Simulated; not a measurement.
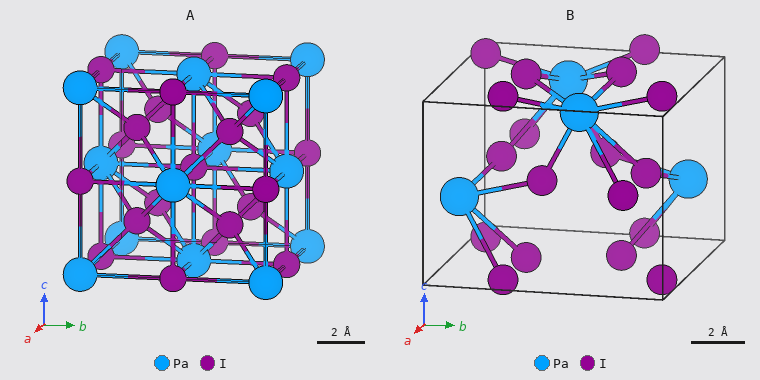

Two structures of PaI3, each relaxed to rest (conventional cells in solid outline, small ones repeated, not to one scale). Method: DFT PBE, scalar-relativistic, plane waves, PAW, with collinear spins.

> Which two forms are compared?

A: D0₃ (BiF₃ or Fe₃Al type), Fm-3m. B: 16 atoms a cell on a base-centred orthorhombic lattice, Ama2.

> Which structure is more stable?

B is lower, by 296 meV/atom at this level of theory (energies at zero smearing). Volumes: A 33.2, B 39.7 Å³/atom.

One or both may be structure types tried for this composition rather than known phases.

Time and hardware: of two timed runs behind this (inputs of 4 to 8 atoms), the shorter took 2.8 min of wall time and the longer 6.9 min, on 2 to 4 threads (processor not recorded). The program was a development build.
